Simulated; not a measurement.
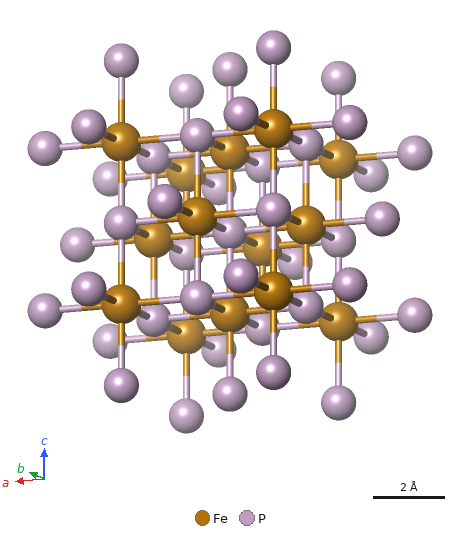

The starting point is solid FeP (a generated structure, set up in Fm-3m). The picture is a ball-and-stick view of the conventional cell (4 times the calculation's cell), seen from a free direction. Lengths and directions refer to the drawn axes.

The calculation used DFT, PBE, PAW with the program's default frozen-core files, scalar-relativistic. Set-up: plane-wave cutoff 420 eV; k-point mesh 13 × 13 × 13; occupations fermi dirac; smearing width 0.05 eV; collinear spin.

The variant: Atoms are displaced by 0.10 Å: Fe 0.10 Å along −c, P 0.10 Å along +c. No relaxation follows.

What is the effect?

Answer. The energy rises by 30.7 meV per atom. Pressure: 0.0 GPa before, 0.2 GPa after. The principal stresses (compression positive) are 9.6 GPa along c and −4.4 GPa across it. The largest forces, 0.62 eV/Å, act on Fe and P; on the Fe atom it points along +c. The forces point straight back along the displacements (cosine −1.00). The absolute magnetisation per cell goes from 1.89 to 1.52 μB (net moment 1.78 and 1.41 μB). Among the bonded contacts that change: Fe–P 2.346 → 2.146 to 2.546 Å. The space group (tolerance 0.01 Å) goes from Fm-3m (No. 225) to I4mm (No. 107).

The changed structure in the same view:

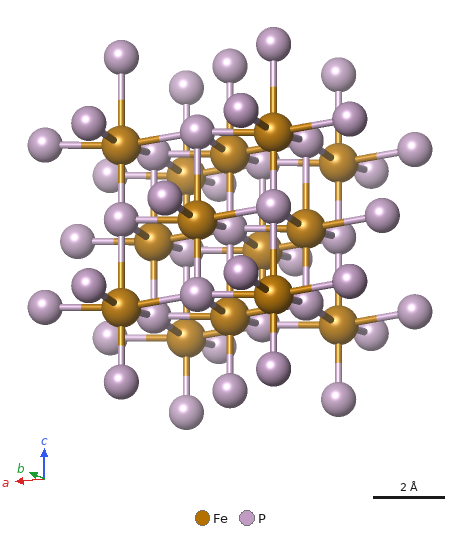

Timing: of two timed runs behind this (inputs of 2 atoms), the shorter needed 26 s of wall time and the longer 40 s, on one thread (processor not recorded). The program was a development build.
